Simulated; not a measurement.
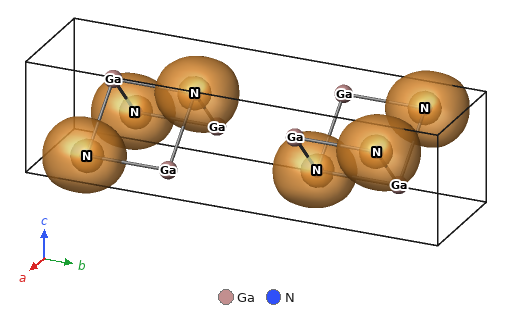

GaN. Isosurface of the ELF at 0.65 (orange), seen at an oblique angle. Only the valence region is drawn (cores and ρ < 0.01 e/Å³ removed). Sticks mark near contacts.

Space group Cmcm; a cell that goes back to a database of computed crystals (as listed there, or changed since), not necessarily the ambient phase; started from the TlCl-63 prototype, which need not be the ambient phase.

Theory: DFT, r2SCAN+rVV10, plane waves, PAW.

Core electrons are frozen (PAW), and the valence fields are smoothed inside the atomic spheres.

```cif
data_structure
_symmetry_space_group_name_H-M 'P 1'
_symmetry_Int_Tables_number 1
_cell_length_a 2.8631
_cell_length_b 10.7925
_cell_length_c 2.8822
_cell_angle_alpha 90.000
_cell_angle_beta 90.000
_cell_angle_gamma 90.000
_cell_volume 89.06
loop_
_atom_site_label
_atom_site_type_symbol
_atom_site_fract_x
_atom_site_fract_y
_atom_site_fract_z
_atom_site_occupancy
Ga1 Ga 0.00000 0.65361 0.75000 1
Ga2 Ga 0.50000 0.15361 0.75000 1
Ga3 Ga 0.00000 0.34639 0.25000 1
Ga4 Ga 0.50000 0.84639 0.25000 1
N1 N 0.00000 0.14830 0.25000 1
N2 N 0.50000 0.64830 0.25000 1
N3 N 0.00000 0.85170 0.75000 1
N4 N 0.50000 0.35170 0.75000 1
```

Describe the localisation domains.

Answer. At this value the surface marks out four regions wrapped around N (the valence shell of each), counted in one cell of 8 atoms. Regions shared between cells count once. Along the contacts the grid gives the following. Ga–N (2.03 Å): the ELF peaks at about 0.80 in the valence shell of N, 0.7 Å from its nucleus, and is about 0.40 at the midpoint. Ga–N (2.14 Å): the ELF peaks at about 0.85 in the valence shell of N, 0.7 Å from its nucleus, and is about 0.40 at the midpoint.

The r2SCAN+rVV10 single point behind this (4 atoms in its input) took 24 s on 2 threads of Arm Neoverse V1, with a peak memory of 0.73 GiB. Command: `dft run input.yaml --threads 2 --pin off --max-ram 2211MiB --backend cpu --events-out ev --progress --plain --runs-dir out`. The host was shared, so the time is rough. The program was a development build.
